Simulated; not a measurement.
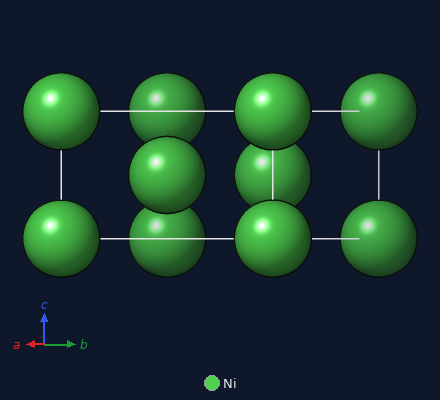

The structure, seen along [210]; the drawing may span several cells.

Structure (in its standard cell), coordinates from a relaxation with the program, DFT, LDA (PW92), plane waves (420 eV) with PAW, scalar-relativistic; the starting structure was generated, so it need not be a known form of this composition:

```
Ni
1.0
     3.88760    0.00000    0.00000
    -1.94380    3.36676    0.00000
     0.00000    0.00000    2.33626
Ni
3
Direct
  0.00000 0.00000 0.00000
  0.33333 0.66667 0.50000
  0.66667 0.33333 0.50000
```

**Predict the [210] zone-axis pattern (200 kV, kinematic, B = 0.5 Å²).**

The spots form a rectangular net whose two shortest vectors correspond to d = 2.34 Å and 1.94 Å, 90.0° apart. They are 0 0 1 and 1 -2 0. The pattern has symmetry 2mm. No reflection of this zone is absent.

Strongest reflections with d > 0.80 Å, one of each family (|F|² from tabulated Gaussian fits of the electron scattering factors, times a small damping for the curvature of the Ewald sphere):

| hkl | d (Å) | I (strongest = 100) |
| --- | --- | --- |
| 1 -2 0 | 1.944 | 100 |
| 0 0 2 | 1.168 | 33 |
| 1 -2 2 | 1.001 | 21 |
| 2 -4 0 | 0.972 | 19 |
| 0 0 1 | 2.336 | 15 |
| 1 -2 1 | 1.494 | 6 |

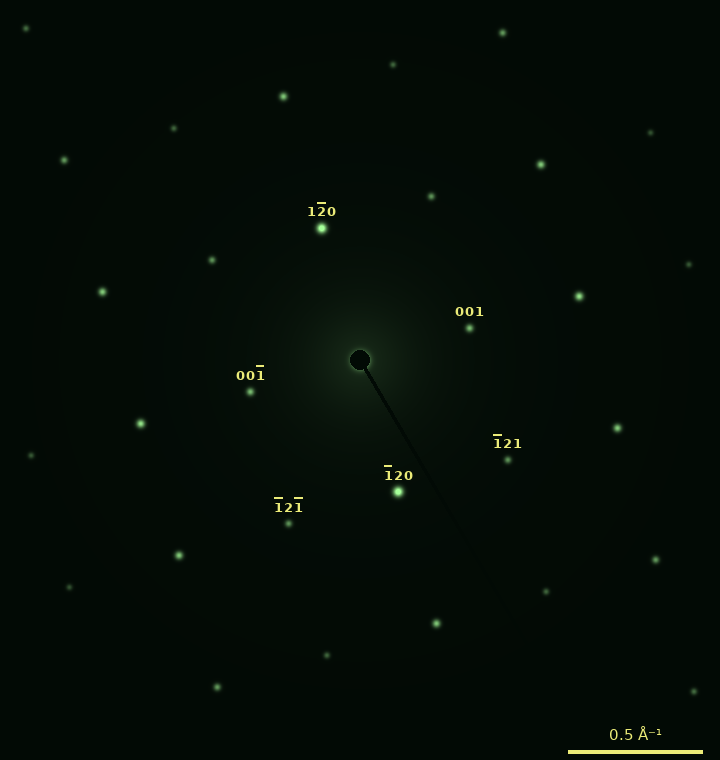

Calculated pattern, seen from the source side with [210] pointing towards the source.

Run time: the run behind this (3 atoms in its input) took 15 s (wall time) on 2 threads of Intel Xeon Platinum 8488C (Sapphire Rapids). The host was shared with other jobs. The program was a development build.
